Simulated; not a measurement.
**Na3P: geometry relaxation**

- system: Na3P (Fm-3m, 4 atoms in the cell)
- method: DFT PBE, scalar-relativistic, plane waves, PAW, no spin polarisation

The structure was built on a prototype by a generator; it need not be a known phase. Figures and captions count atoms from 1; the log counts them from 0 in places.

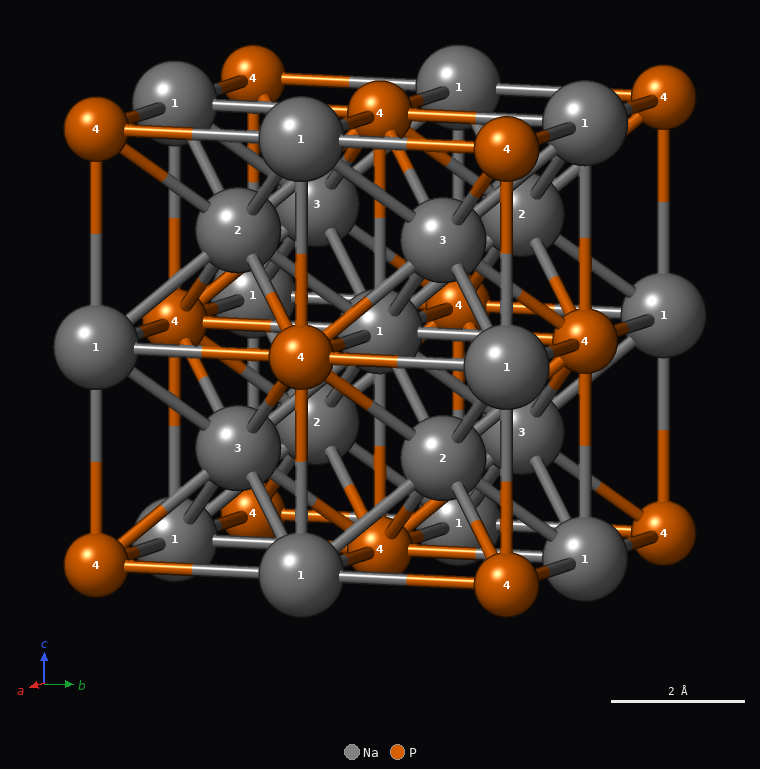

Fig. 1: The structure as given in the input (ball-and-stick view of the cell 4 times as large as that of the calculation, set on its symmetry axes, seen slightly off an axis; atoms are numbered from 1 in the order of the input). Near neighbours in the crystal (not all of them lie inside the picture): Na has 8 Na at 2.88 Å and 6 P at 3.32 Å; Na has 4 Na at 2.88 Å and 4 P at 2.88 Å; P has 14 Na at 2.88 to 3.32 Å.

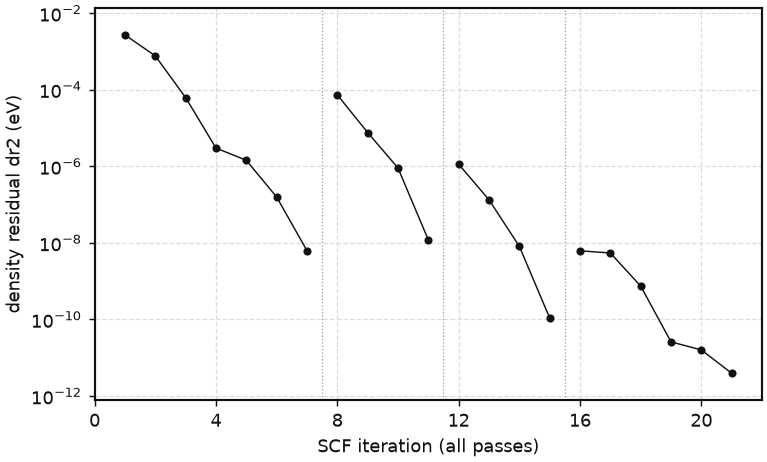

Fig. 2: Convergence of the self-consistent field: density residual dr2 against the SCF iteration. The dotted lines part the SCF passes of the relaxation: geometry steps, rejected trials and re-solves on a re-selected basis. The passes take 7, 4, 4 and 6 iterations.

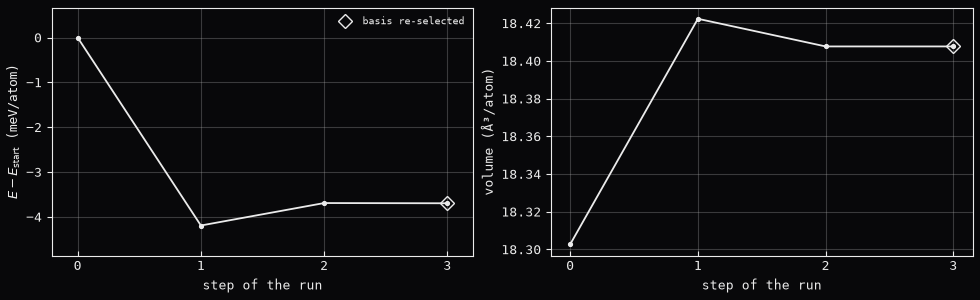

Fig. 3: Progress of the relaxation, step by step (the first geometry is step 0 here and step 1 in the log). The energy falls by 3.7 meV per atom in 2 geometry steps. With the target pressure of 5.5 GPa, the enthalpy E + pV changes by −0.1 meV per atom. All forces vanish by symmetry, so only the cell relaxes. The pressure goes from 5.78 to 5.50 GPa. The atoms keep their places relative to the cell (all moves are under 0.005 Å). The volume changes by +0.6 %, with a = b = c 6.641 → 6.653 Å (+0.2 %). Among the contacts that change: Na1–P4 3.320 → 3.327 Å, Na1–Na2 2.875 → 2.881 Å, Na2–P4 2.875 → 2.881 Å. The space group stays Fm-3m (No. 225). A last SCF at the same geometry on a re-selected plane-wave basis shifts the energy by next to nothing (0.0 meV per atom). (Atoms are counted from 1 in the order of the input.)

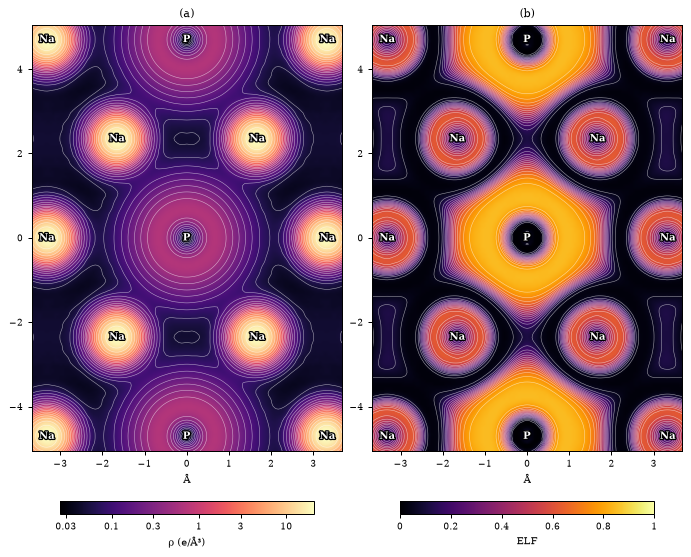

Fig. 4: (a) valence charge density (pseudo); (b) ELF on the (101) plane of the conventional cell. The section cuts through Na and P sites. Na–P (2.88 Å): the density is about 0.17 e/Å³ at the midpoint; the ELF is about 0.60 at the midpoint (ionic bonding with no shared pair). Na–Na (2.88 Å): the density is about 0.04 e/Å³ at the midpoint; the ELF is about 0 at the midpoint. Na–P (3.33 Å): the density is about 0.11 e/Å³ at the midpoint, with its minimum of 0.07 e/Å³ about 1.2 Å from Na; the ELF is about 0.65 at the midpoint (ionic bonding with no shared pair). Away from the nuclei the density in this plane falls to 0.04 e/Å³ at its lowest. The strong features right at Na lie inside the PAW spheres (semicore, d or f shells) and say nothing about bonding. The fields are those of the smooth PAW valence density.

The input that produced these results follows, with the program's output.

**The input**
```yaml
crystal:
  lattice:
    - [0.0, 3.3203349649, 3.3203349649]
    - [3.3203349649, 0.0, 3.3203349649]
    - [3.3203349649, 3.3203349649, 0.0]
  atoms:
    - { symbol: Na, position: [0.5, 0.5, 0.5] }
    - { symbol: Na, position: [0.25, 0.25, 0.25] }
    - { symbol: Na, position: [0.75, 0.75, 0.75] }
    - { symbol: P, position: [0.0, 0.0, 0.0] }
basis:
  ecutwfc: 420
kpoints:
  mp_grid: { grid: [8, 8, 8] }
hamiltonian:
  xc: pbe
scf:
  occupations: { method: fixed }
output:
  forces: true
  stress: true
  eigenvalues: true
  write_density: true
  write_potential: true
  elf: true
  volumetric_format: npy
relax:
  adjacent_minimum: "off"
  f_tol: 0.002
  max_steps: 60
  cell: { stress_tol: 0.02, p_target: 5.5 }
```

Command:
```bash
dft run input.yaml --threads 2 --pin off --max-ram 5120MiB --backend cpu --events-out ev --progress --plain --runs-dir out
```

**Log**
```
Engine: dft, aarch64-unknown-linux-gnu
Pseudopotentials: kind: paw
Pseudopotential: Na, paw, valence charge 9, recommended cutoff 420 eV (normal), Na.paw
Pseudopotential: P, paw, valence charge 5, recommended cutoff 420 eV (normal), P.paw
Functional definition: PBE
  parameter kappa = 0.804
  parameter beta = 0.06672455060314922
  exchange = pbe_x(kappa = kappa, mu = beta*pi^2/3)
  correlation = pbe_c(beta = beta)
Crystal: 4 atoms, lattice volume = 73.211 Å³
Basis set: ecut = 420 eV, 1459 PW (Γ), exchange–correlation on 64×64×64 points (8 copies of the dense FFT grid, shifted against one another)
Bands: 20, of which v1, the nominal top of the filled ones, is band 16 counted from 1 (15 counted from 0)
Symmetry: 48 space group operations
Space group: Fm-3m (ITA 225), of the structure as read, at distance tolerance 4.2e-5 Å
k-points: 29 of 512
Non-local potential: Na, projectors of the file, l = 0: 3, l = 1: 2, l = 2: 1
Non-local potential: P, projectors of the file, l = 0: 2, l = 1: 2, l = 2: 2
PAW form: soft (Blöchl's): semilocal exchange-correlation on the pseudo side does not see the compensation charge
PAW one-centre angular grid: Na, 110 points (default); XC on 64 Gauss nodes
PAW one-centre angular grid: P, 110 points (default); XC on 64 Gauss nodes
Initial density: superposition of atomic densities (neutral atoms: chi_scale 0, normalization atom), corrected by the library's trained network
Initial wavefunctions: pseudopotential atomic-orbital guess
Functional: x = pbe(κ = 0.804, μ = 0.2195149727645171), c = pbe(β = 0.06672455060314922)
SCF iter   1: F=—  HF=-5215.936576 eV  |F-HF|=—  |Δ(HF+E_count)|=         —  Δρ=1.23e-3  dr2=2.70e-3  ethr=1.77e-3  ⟨swp⟩=5.0  Hψ=2309  notcnv=0  defer=52
preconditioner: auto → none  [insulator: Δε(μ)=1.295 eV  Ē_g=7.599 eV  n_scr=14 (ndim 8)  ℏωp=12.3 eV  f_vac=0.000  ε∞_Penn≈3.6]
SCF iter   2: F=—  HF=-5215.934640 eV  |F-HF|=—  |Δ(HF+E_count)|=   1.94e-3  Δρ=7.73e-4  dr2=7.63e-4  ethr=8.45e-6  ⟨swp⟩=4.0  Hψ=1453  notcnv=0  defer=53
SCF iter   3: F=—  HF=-5215.934482 eV  |F-HF|=—  |Δ(HF+E_count)|=   1.58e-4  Δρ=2.92e-4  dr2=6.22e-5  ethr=2.38e-6  ⟨swp⟩=2.0  Hψ=716  notcnv=0  defer=53
SCF iter   4: F=—  HF=-5215.934438 eV  |F-HF|=—  |Δ(HF+E_count)|=   4.43e-5  Δρ=6.89e-5  dr2=2.98e-6  ethr=1.94e-7  ⟨swp⟩=2.0  Hψ=870  notcnv=0  defer=50
SCF iter   5: F=—  HF=-5215.934438 eV  |F-HF|=—  |Δ(HF+E_count)|=   1.10e-8  Δρ=5.54e-5  dr2=1.43e-6  ethr=9.32e-9  ⟨swp⟩=2.0  Hψ=1046  notcnv=0  defer=50
SCF iter   6: F=—  HF=-5215.934437 eV  |F-HF|=—  |Δ(HF+E_count)|=   8.11e-7  Δρ=1.70e-5  dr2=1.57e-7  ethr=4.46e-9  ⟨swp⟩=2.1  Hψ=953  notcnv=0  defer=50
SCF iter   7: F=-5215.934437 eV  HF=-5215.934437 eV  |F-HF|=5.81e-9  |Δ(HF+E_count)|=   8.53e-8  Δρ=2.66e-6  dr2=6.24e-9  ethr=3.13e-10  ⟨swp⟩=12.8  Hψ=4200  notcnv=0
SCF 1 converged in 7 iterations: F = -5215.934437 eV  dr2 = 6.24e-9
  greatest PAW one-centre occupation: 0.999 electrons in one spin orbital (limit 2), on the Na atom at site 2 (counted from 0), in its partial waves of l = 0
relax step   1: F+E_penalty+E_count = -5215.93443677 eV  Δ(F+E_penalty+E_count) = +0.000e0 eV  max|allowed force component| = 1.330e-17 eV/Å  Δτ_max = 0.0000 Å  P = +5.781 GPa  Ω = 73.211 Å³  (7 SCF iters, dr2 threshold 1.00e-7 eV, accepted)
Crystal: 4 atoms, lattice volume = 73.690 Å³
Initial density: handed on by an earlier stage of this run
Initial wavefunctions: those handed on with the density
iter 1 solved again at ethr=2.49e-7 eV; its pass at ethr=3.10e-3 eV (dr2=7.97e-5 eV) is discarded
SCF iter   1: F=—  HF=-5215.951292 eV  |F-HF|=—  |Δ(HF+E_count)|=         —  Δρ=1.89e-4  dr2=7.32e-5  ethr=2.49e-7  ⟨swp⟩=2.0  Hψ=2793  notcnv=0  defer=50
preconditioner: auto → none  [insulator: Δε(μ)=1.234 eV  Ē_g=7.550 eV  n_scr=14 (ndim 8)  ℏωp=12.2 eV  f_vac=0.000  ε∞_Penn≈3.6]
SCF iter   2: F=—  HF=-5215.951206 eV  |F-HF|=—  |Δ(HF+E_count)|=   8.52e-5  Δρ=9.32e-5  dr2=7.59e-6  ethr=2.29e-7  ⟨swp⟩=2.0  Hψ=696  notcnv=0  defer=53
SCF iter   3: F=—  HF=-5215.951205 eV  |F-HF|=—  |Δ(HF+E_count)|=   1.48e-6  Δρ=3.69e-5  dr2=9.00e-7  ethr=2.37e-8  ⟨swp⟩=2.0  Hψ=692  notcnv=0  defer=51
SCF iter   4: F=-5215.951205 eV  HF=-5215.951205 eV  |F-HF|=1.76e-9  |Δ(HF+E_count)|=   1.87e-7  Δρ=5.14e-6  dr2=1.19e-8  ethr=6.17e-10  ⟨swp⟩=12.3  Hψ=4123  notcnv=0
SCF 2 converged in 4 iterations: F = -5215.951205 eV  dr2 = 1.19e-8
relax step   2: F+E_penalty+E_count = -5215.95120502 eV  Δ(F+E_penalty+E_count) = -1.677e-2 eV  max|allowed force component| = 3.469e-17 eV/Å  Δτ_max = 0.0000 Å  P = +5.461 GPa  Ω = 73.690 Å³  energy of the carried Pulay correction = -2.506e-5 eV  (4 SCF iters, dr2 threshold 1.97e-7 eV, accepted)
Crystal: 4 atoms, lattice volume = 73.631 Å³
iter 1 solved again at ethr=3.90e-9 eV; its pass at ethr=3.10e-3 eV (dr2=1.25e-6 eV) is discarded
SCF iter   1: F=—  HF=-5215.949268 eV  |F-HF|=—  |Δ(HF+E_count)|=         —  Δρ=2.32e-5  dr2=1.13e-6  ethr=3.90e-9  ⟨swp⟩=2.0  Hψ=2726  notcnv=0
preconditioner: auto → none  [insulator: Δε(μ)=1.242 eV  Ē_g=7.557 eV  n_scr=14 (ndim 8)  ℏωp=12.2 eV  f_vac=0.000  ε∞_Penn≈3.6]
SCF iter   2: F=—  HF=-5215.949201 eV  |F-HF|=—  |Δ(HF+E_count)|=   6.73e-5  Δρ=1.10e-5  dr2=1.33e-7  ethr=3.53e-9  ⟨swp⟩=3.0  Hψ=942  notcnv=0
SCF iter   3: F=—  HF=-5215.949201 eV  |F-HF|=—  |Δ(HF+E_count)|=   3.71e-8  Δρ=3.50e-6  dr2=8.07e-9  ethr=4.17e-10  ⟨swp⟩=2.0  Hψ=693  notcnv=0
SCF iter   4: F=-5215.949201 eV  HF=-5215.949201 eV  |F-HF|=2.46e-11  |Δ(HF+E_count)|=  4.18e-11  Δρ=3.43e-7  dr2=1.09e-10  ethr=1.19e-11  ⟨swp⟩=8.8  Hψ=3445  notcnv=0
SCF 3 converged in 4 iterations: F = -5215.949201 eV  dr2 = 1.09e-10
relax step   3: F+E_penalty+E_count = -5215.94920064 eV  Δ(F+E_penalty+E_count) = +2.004e-3 eV  max|allowed force component| = 4.163e-17 eV/Å  Δτ_max = 0.0000 Å  P = +5.500 GPa  Ω = 73.631 Å³  energy of the carried Pulay correction = -2.200e-5 eV  (4 SCF iters, dr2 threshold 3.80e-9 eV, accepted)
Initial wavefunctions: pseudopotential atomic-orbital guess (no wavefunctions were taken with the density)
iter 1 solved again at ethr=9.13e-7 eV; its pass at ethr=3.10e-3 eV (dr2=2.92e-4 eV) is discarded
SCF iter   1: F=—  HF=-5215.949291 eV  |F-HF|=—  |Δ(HF+E_count)|=         —  Δρ=4.71e-6  dr2=6.18e-9  ethr=9.13e-7  ⟨swp⟩=2.8  Hψ=3677  notcnv=0  defer=56
eigensolver tolerance schedule: the retry pair's looser diagonalisation over-reported the residual by 47264.99 of it (diagonalisation noise at an unbounded share of the residual, at the tolerance the schedule requests for it); recorded, not acted on — ethr = c·dr2/N_el stays at c = 1.0e-1
preconditioner: auto → none  [insulator: Δε(μ)=1.242 eV  Ē_g=7.556 eV  n_scr=14 (ndim 8)  ℏωp=12.2 eV  f_vac=0.000  ε∞_Penn≈3.6]
SCF iter   2: F=—  HF=-5215.949221 eV  |F-HF|=—  |Δ(HF+E_count)|=   6.95e-5  Δρ=2.69e-6  dr2=5.42e-9  ethr=1.93e-11  ⟨swp⟩=3.7  Hψ=1459  notcnv=0  defer=47
SCF iter   3: F=—  HF=-5215.949221 eV  |F-HF|=—  |Δ(HF+E_count)|=   1.02e-9  Δρ=1.48e-6  dr2=7.40e-10  ethr=1.69e-11  ⟨swp⟩=2.8  Hψ=891  notcnv=0  defer=47
SCF iter   4: F=—  HF=-5215.949221 eV  |F-HF|=—  |Δ(HF+E_count)|=   1.16e-9  Δρ=4.18e-7  dr2=2.58e-11  ethr=2.31e-12  ⟨swp⟩=2.0  Hψ=1005  notcnv=0  defer=47
SCF iter   5: F=—  HF=-5215.949221 eV  |F-HF|=—  |Δ(HF+E_count)|=  1.52e-10  Δρ=1.53e-7  dr2=1.59e-11  ethr=1.00e-12  ⟨swp⟩=10.4  Hψ=3248  notcnv=0
SCF iter   6: F=-5215.949221 eV  HF=-5215.949221 eV  |F-HF|=0.00e0  |Δ(HF+E_count)|=  3.64e-12  Δρ=8.33e-8  dr2=3.91e-12  ethr=1.00e-12  ⟨swp⟩=4.2  Hψ=2333  notcnv=0
SCF 4 converged in 6 iterations: F = -5215.949221 eV  dr2 = 3.91e-12
relax step   4: F+E_penalty+E_count = -5215.94922123 eV  Δ(F+E_penalty+E_count) = -2.059e-5 eV  max|allowed force component| = 3.238e-17 eV/Å  Δτ_max = 0.0000 Å  P = +5.500 GPa  Ω = 73.631 Å³  stress off target by 2.62e-4 GPa  SCF on the basis re-selected at this cell (its energy is not comparable with the rows above)  (6 SCF iters)
basis re-selected at this cell: Δ(F+E_penalty+E_count) = -2.059e-5 eV, ΔP = +0.000 GPa vs the last step (what re-selecting the basis moved, of the pressure what is left beyond the Pulay correction that the steps carried, after the strain that the cell walked since its last selection, with what the two solves' SCF thresholds leave and, on support functions, any second-order correction that the steps lacked; it is no measure of the basis error at this ecutwfc). This SCF's stress stands 2.62e-4 GPa from its target on what of the cell is left free (relax.cell.stress_tol is 2.00e-2 GPa) and its largest allowed force component is 3.24e-17 eV/Å (relax.f_tol is 2.00e-3 eV/Å): within both
SCF converged after 6 iterations
Free energy (F): -5215.949221 eV
Harris-Foulkes:  -5215.949221 eV  (|F-HF|=0.00e0)
Internal energy: -5215.949221 eV  (E = F + TS)
E sigma→0 (E₀):  -5215.949221 eV
Fermi energy:    5.078595 eV
--- Per-component energies (eV) ---
  E_band       = -600.177196
  E_kinetic    = 434.866932
  E_local      = -3780.445118  (includes V_loc(G=0)·N_el)
  E_nonlocal   = 380.285035
  E_hartree    = 1352.574235
  E_xc         = -180.506682
  E_vxc        = -213.832018  (∫ρ·V_xc dr)
  E_paw        = -1358.515821  (= ΣΔE_a)
  E_vpaw       = -126.200499  (= ΣTr[D̂ρ^β])
  E_aug_tail   = -0.000080  (compensation charges beyond the density's cutoff)
  E_ewald      = -2064.207723
  E_smearing   = -0.000000  (= −TS)
  E_closure    = -0.000000  (closes the sum)
  Σ components = -5215.949221   (vs F -5215.949221, Δ=0.00e0)
--- Forces (eV/Å), atoms counted from 1 ---
  atom   1  Na     0.00000000     0.00000000    -0.00000000
  atom   2  Na    -0.00000000    -0.00000000    -0.00000000
  atom   3  Na     0.00000000     0.00000000     0.00000000
  atom   4  P     -0.00000000     0.00000000     0.00000000
  max |Σ_I F_I| component: 9.25e-18 eV/Å
--- Stress (GPa, compression-positive) ---
        5.499738      -0.000000      -0.000000
       -0.000000       5.499738      -0.000000
       -0.000000      -0.000000       5.499738
  P = ⅓ Tr σ = 5.4997 GPa (54.997 kbar)
--- Band table (eV; the first three rows and the last of 29) ---
  k-point 0: bands = ["-47.5503", "-46.3811", "-46.3716", "-19.4799", "-19.4799", "-19.4799", "-18.3389", "-18.3389", "-18.3389", "-18.2835", "-18.2835", "-18.2835", "-3.7041", "5.0786", "5.0786", "5.0786", "6.3203", "10.2110", "10.2110", "10.2110"]
  k-point 1: bands = ["-47.5502", "-46.3808", "-46.3720", "-19.4804", "-19.4803", "-19.4803", "-18.3368", "-18.3368", "-18.3362", "-18.2876", "-18.2854", "-18.2854", "-3.6310", "4.3305", "5.0350", "5.0350", "7.0346", "10.1709", "10.3334", "10.3334"]
  k-point 2: bands = ["-47.5501", "-46.3798", "-46.3731", "-19.4816", "-19.4814", "-19.4814", "-18.3306", "-18.3306", "-18.3295", "-18.2976", "-18.2911", "-18.2911", "-3.4422", "3.3394", "4.9378", "4.9378", "7.7467", "10.0660", "10.0660", "10.3474"]
  k-point 28: bands = ["-47.5497", "-46.3766", "-46.3766", "-19.4872", "-19.4825", "-19.4825", "-18.3538", "-18.3450", "-18.3097", "-18.3097", "-18.2785", "-18.2783", "-2.9721", "3.3444", "3.3444", "3.8320", "8.1388", "9.9211", "10.5574", "10.5574"]
--- Relaxed structure (3 steps of the walk, 3 accepted, 1 SCFs on fresh bases) ---
  F+E_penalty+E_count = -5215.94922123 eV   max|allowed force component| = 3.238e-17 eV/Å   (the final SCF, on the basis selected at the relaxed cell)
  cell:  # Å, volume = 73.6309 Å³
    - [-3.98872091950108e-34, 3.3266730295609617, 3.3266730295609617]
    - [3.3266730295609617, -1.2738430082238982e-35, 3.3266730295609617]
    - [3.3266730295609617, 3.3266730295609617, -2.5874936104547925e-34]
  atoms:
    - { symbol: Na, position: [0.49999999999999994, 0.49999999999999994, 0.49999999999999994] }
    - { symbol: Na, position: [0.24999999999999997, 0.24999999999999997, 0.24999999999999997] }
    - { symbol: Na, position: [0.75, 0.75, 0.75] }
    - { symbol: P, position: [-1.7786409145346678e-35, -1.6827226996107178e-34, -7.492194425555801e-35] }
```

**Trajectory as extended XYZ (Å, eV, eV/Å), 4 frames, from step=1 to step=4**
```
4
Lattice="0.0000 3.3203 3.3203 3.3203 0.0000 3.3203 3.3203 3.3203 0.0000" Properties=species:S:1:pos:R:3:forces:R:3 step=1 energy=-5215.93444 pressure_GPa=5.78
Na    3.3203    3.3203    3.3203    0.0000   0.0000   0.0000
Na    1.6602    1.6602    1.6602    0.0000   0.0000   0.0000
Na    4.9805    4.9805    4.9805    0.0000   0.0000   0.0000
P     0.0000    0.0000    0.0000    0.0000   0.0000   0.0000
4
Lattice="0.0000 3.3276 3.3276 3.3276 0.0000 3.3276 3.3276 3.3276 0.0000" Properties=species:S:1:pos:R:3:forces:R:3 step=2 energy=-5215.95121 pressure_GPa=5.46
Na    3.3276    3.3276    3.3276    0.0000   0.0000   0.0000
Na    1.6638    1.6638    1.6638    0.0000   0.0000   0.0000
Na    4.9913    4.9913    4.9913    0.0000   0.0000   0.0000
P     0.0000    0.0000    0.0000    0.0000   0.0000   0.0000
4
Lattice="0.0000 3.3267 3.3267 3.3267 0.0000 3.3267 3.3267 3.3267 0.0000" Properties=species:S:1:pos:R:3:forces:R:3 step=3 energy=-5215.94920 pressure_GPa=5.50
Na    3.3267    3.3267    3.3267    0.0000   0.0000   0.0000
Na    1.6633    1.6633    1.6633    0.0000   0.0000   0.0000
Na    4.9900    4.9900    4.9900    0.0000   0.0000   0.0000
P     0.0000    0.0000    0.0000    0.0000   0.0000   0.0000
4
Lattice="0.0000 3.3267 3.3267 3.3267 0.0000 3.3267 3.3267 3.3267 0.0000" Properties=species:S:1:pos:R:3:forces:R:3 step=4 energy=-5215.94922 pressure_GPa=5.50
Na    3.3267    3.3267    3.3267    0.0000   0.0000   0.0000
Na    1.6633    1.6633    1.6633    0.0000   0.0000   0.0000
Na    4.9900    4.9900    4.9900    0.0000   0.0000   0.0000
P     0.0000    0.0000    0.0000    0.0000   0.0000   0.0000
```

**Summary**

```csv
quantity,value
outcome,converged
space group (tolerance 0.01 Å),Fm-3m (225)
electrons treated,32
free energy,−5215.9492 eV
Fermi energy,5.079 eV
gap on the k-point mesh,1.24 eV
pressure,5.50 GPa
final volume,73.63 Å³
largest force (length of the vector) at the end,under 0.001 eV/Å
final cell,"a = 4.705 Å, b = 4.705 Å, c = 4.705 Å, α = 60.00°, β = 60.00°, γ = 60.00°"
hardware,"2 threads of Arm Neoverse V1, 24 GiB of memory available, shared host"
wall time,5.5 s (CPU time 11 s)
peak memory,0.34 GiB
```

**Remarks**

The cell was relaxed to the target pressure of the input; what is minimised is then the enthalpy E + pV.
